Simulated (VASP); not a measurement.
Single-point calculation, with input and output: AlGaN2 (part 2 of 2)

Continued. System: AlGaN2 (P1, 4 atoms in the cell). Method: DFT, PBEsol, plane waves, PAW (VASP 6.6.1); cutoff 520 eV, 8×8×8 k-mesh, Fermi–Dirac smearing of 0.02 eV. The structure was built on a prototype by a generator; it need not be a known phase. It belongs to a series of runs on one base structure; here: strained and displaced.

Geometry of the input (Å; fractional positions):
```
1.6368  0.9228  5.2454
-1.4617  0.9445  5.1880
0.1063  -1.7558  5.1970
Al 0.9859  0.0053  0.0121
Ga 0.4781  0.5202  0.4963
N  0.3671  0.3718  0.3731
N  0.8821  0.8649  0.8761
```

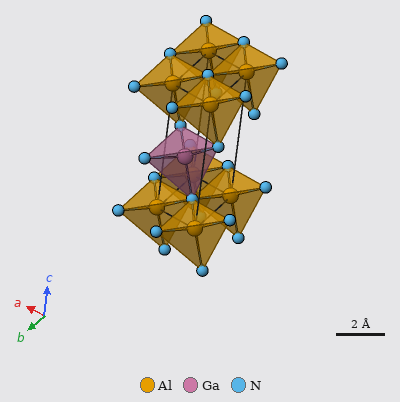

The input geometry (polyhedral view of the reduced cell, seen at an oblique angle; polyhedra are completed across the faces of the cell).

### Parts of OUTCAR, continued
```
  -0.25000000 -0.12500000  0.25000000       0.004
  -0.12500000 -0.12500000  0.25000000       0.004
  -0.00000000 -0.00000000  0.37500000       0.004
   0.12500000 -0.00000000  0.37500000       0.004
   0.25000000 -0.00000000  0.37500000       0.004
   0.37500000 -0.00000000  0.37500000       0.004
   0.50000000 -0.00000000  0.37500000       0.004
  -0.37500000 -0.00000000  0.37500000       0.004
  -0.25000000 -0.00000000  0.37500000       0.004
  -0.12500000 -0.00000000  0.37500000       0.004
  -0.00000000  0.12500000  0.37500000       0.004
   0.12500000  0.12500000  0.37500000       0.004
   0.25000000  0.12500000  0.37500000       0.004
   0.37500000  0.12500000  0.37500000       0.004
   0.50000000  0.12500000  0.37500000       0.004
  -0.37500000  0.12500000  0.37500000       0.004
  -0.25000000  0.12500000  0.37500000       0.004
  -0.12500000  0.12500000  0.37500000       0.004
  -0.00000000  0.25000000  0.37500000       0.004
   0.12500000  0.25000000  0.37500000       0.004
   0.25000000  0.25000000  0.37500000       0.004
   0.37500000  0.25000000  0.37500000       0.004
   0.50000000  0.25000000  0.37500000       0.004
  -0.37500000  0.25000000  0.37500000       0.004
  -0.25000000  0.25000000  0.37500000       0.004
  -0.12500000  0.25000000  0.37500000       0.004
   0.00000000  0.37500000  0.37500000       0.004
   0.12500000  0.37500000  0.37500000       0.004
   0.25000000  0.37500000  0.37500000       0.004
   0.37500000  0.37500000  0.37500000       0.004
   0.50000000  0.37500000  0.37500000       0.004
  -0.37500000  0.37500000  0.37500000       0.004
  -0.25000000  0.37500000  0.37500000       0.004
  -0.12500000  0.37500000  0.37500000       0.004
  -0.00000000  0.50000000  0.37500000       0.004
   0.12500000  0.50000000  0.37500000       0.004
   0.25000000  0.50000000  0.37500000       0.004
   0.37500000  0.50000000  0.37500000       0.004
   0.50000000  0.50000000  0.37500000       0.004
  -0.37500000  0.50000000  0.37500000       0.004
  -0.25000000  0.50000000  0.37500000       0.004
  -0.12500000  0.50000000  0.37500000       0.004
  -0.00000000 -0.37500000  0.37500000       0.004
   0.12500000 -0.37500000  0.37500000       0.004
   0.25000000 -0.37500000  0.37500000       0.004
   0.37500000 -0.37500000  0.37500000       0.004
   0.50000000 -0.37500000  0.37500000       0.004
  -0.37500000 -0.37500000  0.37500000       0.004
  -0.25000000 -0.37500000  0.37500000       0.004
  -0.12500000 -0.37500000  0.37500000       0.004
  -0.00000000 -0.25000000  0.37500000       0.004
   0.12500000 -0.25000000  0.37500000       0.004
   0.25000000 -0.25000000  0.37500000       0.004
   0.37500000 -0.25000000  0.37500000       0.004
   0.50000000 -0.25000000  0.37500000       0.004
  -0.37500000 -0.25000000  0.37500000       0.004
  -0.25000000 -0.25000000  0.37500000       0.004
  -0.12500000 -0.25000000  0.37500000       0.004
  -0.00000000 -0.12500000  0.37500000       0.004
   0.12500000 -0.12500000  0.37500000       0.004
   0.25000000 -0.12500000  0.37500000       0.004
   0.37500000 -0.12500000  0.37500000       0.004
   0.50000000 -0.12500000  0.37500000       0.004
  -0.37500000 -0.12500000  0.37500000       0.004
  -0.25000000 -0.12500000  0.37500000       0.004
  -0.12500000 -0.12500000  0.37500000       0.004
   0.00000000  0.00000000  0.50000000       0.002
   0.12500000 -0.00000000  0.50000000       0.004
   0.25000000 -0.00000000  0.50000000       0.004
   0.37500000 -0.00000000  0.50000000       0.004
   0.50000000  0.00000000  0.50000000       0.002
   0.00000000  0.12500000  0.50000000       0.004
   0.12500000  0.12500000  0.50000000       0.004
   0.25000000  0.12500000  0.50000000       0.004
   0.37500000  0.12500000  0.50000000       0.004
   0.50000000  0.12500000  0.50000000       0.004
  -0.37500000  0.12500000  0.50000000       0.004
  -0.25000000  0.12500000  0.50000000       0.004
  -0.12500000  0.12500000  0.50000000       0.004
   0.00000000  0.25000000  0.50000000       0.004
   0.12500000  0.25000000  0.50000000       0.004
   0.25000000  0.25000000  0.50000000       0.004
   0.37500000  0.25000000  0.50000000       0.004
   0.50000000  0.25000000  0.50000000       0.004
  -0.37500000  0.25000000  0.50000000       0.004
  -0.25000000  0.25000000  0.50000000       0.004
  -0.12500000  0.25000000  0.50000000       0.004
   0.00000000  0.37500000  0.50000000       0.004
   0.12500000  0.37500000  0.50000000       0.004
   0.25000000  0.37500000  0.50000000       0.004
   0.37500000  0.37500000  0.50000000       0.004
   0.50000000  0.37500000  0.50000000       0.004
  -0.37500000  0.37500000  0.50000000       0.004
  -0.25000000  0.37500000  0.50000000       0.004
  -0.12500000  0.37500000  0.50000000       0.004
   0.00000000  0.50000000  0.50000000       0.002
   0.12500000  0.50000000  0.50000000       0.004
   0.25000000  0.50000000  0.50000000       0.004
   0.37500000  0.50000000  0.50000000       0.004
   0.50000000  0.50000000  0.50000000       0.002

 E-fermi :   6.4447

 k-point     1 :       0.0000    0.0000    0.0000
  band No.  band energies     occupation
      1     -10.0100      2.00000
      2      -8.7468      2.00000
      3      -7.3901      2.00000
      4      -7.3380      2.00000
      5      -7.0681      2.00000
      6      -7.0557      2.00000
      7      -6.4209      2.00000
      8      -0.9962      2.00000
      9       4.5434      2.00000
     10       4.7565      2.00000
     11       5.5848      2.00000
     12       5.6805      2.00000
     13       6.0209      2.00000
     14       8.4174      0.00000
     15      11.8358      0.00000
     16      14.7358      0.00000
     17      16.1321      0.00000
     18      16.4575      0.00000
     19      16.7863      0.00000
     20      16.8790      0.00000
     21      17.7510      0.00000

 k-point     2 :       0.1250    0.0000    0.0000
  band No.  band energies     occupation
      1      -9.8203      2.00000
      2      -8.6762      2.00000
      3      -7.3690      2.00000
      4      -7.3002      2.00000
      5      -7.0839      2.00000
      6      -7.0688      2.00000
      7      -6.3193      2.00000
      8      -0.7322      2.00000
      9       3.7150      2.00000
     10       4.5117      2.00000
     11       4.6329      2.00000
     12       5.4576      2.00000
     13       5.6943      2.00000
     14       9.3343      0.00000
     15      12.6126      0.00000
     16      13.8110      0.00000
     17      16.1131      0.00000
     18      16.6504      0.00000
     19      16.7968      0.00000
     20      17.2882      0.00000
     21      17.4832      0.00000

 k-point     3 :       0.2500    0.0000    0.0000
  band No.  band energies     occupation
      1      -9.3546      2.00000
      2      -8.5002      2.00000
      3      -7.2749      2.00000
      4      -7.2164      2.00000
      5      -7.0998      2.00000
      6      -7.0644      2.00000
      7      -6.0556      2.00000
      8      -0.0128      2.00000
      9       2.0819      2.00000
     10       2.6538      2.00000
     11       4.2519      2.00000
     12       4.9713      2.00000
     13       5.0447      2.00000
     14      10.6282      0.00000
     15      12.1859      0.00000
     16      14.0777      0.00000
     17      15.1927      0.00000
     18      16.5004      0.00000
     19      16.9713      0.00000
     20      17.5599      0.00000
     21      18.1878      0.00000

 k-point     4 :       0.3750   -0.0000    0.0000
  band No.  band energies     occupation
      1      -8.9716      2.00000
      2      -8.2298      2.00000
      3      -7.2365      2.00000
      4      -7.1831      2.00000
      5      -7.0210      2.00000
      6      -6.8395      2.00000
      7      -5.7527      2.00000
      8       0.1318      2.00000
      9       1.0635      2.00000
     10       1.5469      2.00000
     11       3.9388      2.00000
     12       4.0870      2.00000
     13       4.4512      2.00000
     14      11.1393      0.00000
     15      11.4632      0.00000
     16      13.6928      0.00000
     17      15.0295      0.00000
     18      16.0413      0.00000
     19      17.0020      0.00000
     20      18.0119      0.00000
     21      18.5556      0.00000

 k-point     5 :       0.5000    0.0000    0.0000
  band No.  band energies     occupation
      1      -8.8754      2.00000
      2      -8.0670      2.00000
      3      -7.2484      2.00000
      4      -7.1760      2.00000
      5      -6.9879      2.00000
      6      -6.5671      2.00000
      7      -5.6443      2.00000
      8      -0.4211      2.00000
      9       0.4176      2.00000
     10       2.6423      2.00000
     11       2.9793      2.00000
     12       3.8236      2.00000
     13       4.2209      2.00000
     14      10.8996      0.00000
     15      11.4142      0.00000
     16      13.5371      0.00000
     17      14.8592      0.00000
     18      16.2501      0.00000
     19      16.8357      0.00000
     20      18.1978      0.00000
     21      18.4608      0.00000

 [... the levels of 254 k-points are left out ...]

 k-point   260 :       0.5000    0.5000    0.5000
  band No.  band energies     occupation
      1      -9.5339      2.00000
      2      -9.1339      2.00000
      3      -7.3876      2.00000
      4      -7.3348      2.00000
      5      -7.0688      2.00000
      6      -7.0565      2.00000
      7      -6.9827      2.00000
      8       1.3712      2.00000
      9       2.4577      2.00000
     10       4.6413      2.00000
     11       4.7911      2.00000
     12       5.5271      2.00000
     13       5.9497      2.00000
     14      10.5817      0.00000
     15      11.2566      0.00000
     16      14.9907      0.00000
     17      15.3715      0.00000
     18      16.8293      0.00000
     19      17.0525      0.00000
     20      17.3336      0.00000
     21      17.9600      0.00000

  Total        3.1769281      1.6618163     -1.8214809      2.5763751     -0.8291761     -2.1454918
  in kB      117.2853440     61.3506772    -67.2451530     95.1142178    -30.6113951    -79.2069373
  external PRESSURE =      37.1302894 kB  Pullay stress =       0.0000000 kB

 POSITION                                       TOTAL-FORCE (eV/Angst)
 -----------------------------------------------------------------------------------
      1.60726      0.89355      5.26182         0.839775      0.546578     -1.159466
      0.07493      0.06112      7.78589         1.770269      0.369562     -0.351818
      0.09707      0.03484      5.79349        -0.817605     -0.489173      0.415432
      0.27273      0.09264     13.66716        -1.792439     -0.426967      1.095852
 -----------------------------------------------------------------------------------
    total drift:                               -0.000001      0.000378     -0.000321

  FREE ENERGIE OF THE ION-ELECTRON SYSTEM (eV)
  ---------------------------------------------------
  free  energy   TOTEN  =       -28.4877855142 eV

  energy  without entropy=      -28.4877855142  energy(sigma->0) =      -28.48778551
```

### Results in brief

```json
{"quantity": "outcome", "value": "converged"}
{"quantity": "space group (tolerance 0.01 Å)", "value": "P1 (1)"}
{"quantity": "electrons treated", "value": "26"}
{"quantity": "free energy", "value": "−28.4878 eV"}
{"quantity": "Fermi energy", "value": "6.445 eV"}
{"quantity": "band gap", "value": "2.40 eV"}
{"quantity": "pressure", "value": "3.71 GPa"}
{"quantity": "largest force (length of the vector)", "value": "2.144 eV/Å"}
{"quantity": "hardware", "value": "1 CPU thread, shared host"}
{"quantity": "wall time", "value": "12 min"}
{"quantity": "peak memory", "value": "0.42 GiB"}
```

Hardware used: one MPI rank of Intel Xeon Platinum 8488C. The machine was shared with other jobs.
